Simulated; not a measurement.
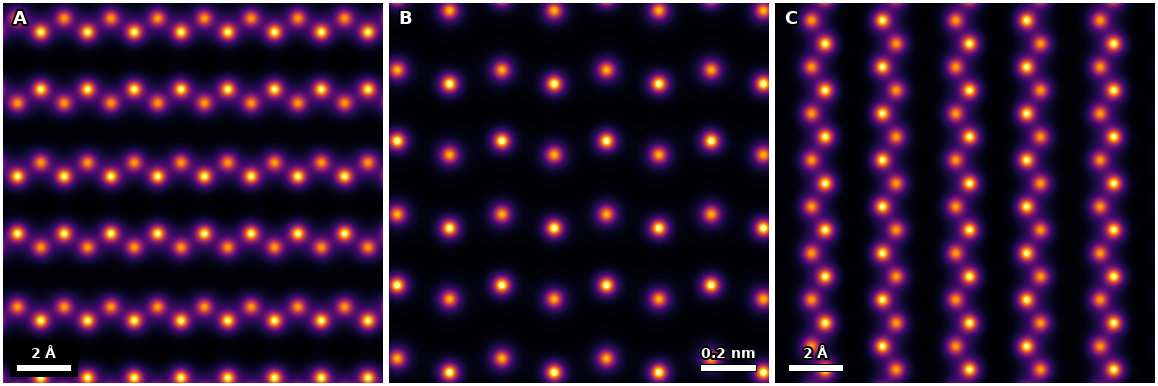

Three views of SbPt (Cmcm, No. 63) along different zone axes. Computed as the sum of neutral-atom potentials (tabulated electron scattering factors, B = 0.5 Å²) projected along the beam and smoothed by 0.25 Å; brighter is more positive. Structure used: the geometry relaxed with the program, DFT PBE, scalar-relativistic, plane waves, PAW; the starting structure was generated, so it need not be a known form of this composition.

```cif
data_structure
_symmetry_space_group_name_H-M 'P 1'
_symmetry_Int_Tables_number 1
_cell_length_a 3.8808
_cell_length_b 10.7712
_cell_length_c 3.9067
_cell_angle_alpha 90.000
_cell_angle_beta 90.000
_cell_angle_gamma 90.000
_cell_volume 163.30
loop_
_atom_site_label
_atom_site_type_symbol
_atom_site_fract_x
_atom_site_fract_y
_atom_site_fract_z
_atom_site_occupancy
Sb1 Sb 0.50000 0.64708 0.75000 1
Sb2 Sb 0.00000 0.85292 0.25000 1
Pt1 Pt 0.50000 0.90112 0.75000 1
Pt2 Pt 0.00000 0.59888 0.25000 1
Sb3 Sb 0.00000 0.14708 0.75000 1
Sb4 Sb 0.50000 0.35292 0.25000 1
Pt3 Pt 0.00000 0.40112 0.75000 1
Pt4 Pt 0.50000 0.09888 0.25000 1
```

Q: Match the panels to the zone axes [100], [102] and [201].

A is [201]: projected cell 1.74 × 5.46 Å, 99°, plane group c2mm. B is [100]: projected cell 3.91 × 5.39 Å, 90°, plane group p2mg. C is [102]: projected cell 1.74 × 5.39 Å, 90°, plane group p2mg.

The PBE cell relaxation behind this (4 atoms in its input) took 2.2 min of wall time on one thread (processor not recorded). The program was a development build.
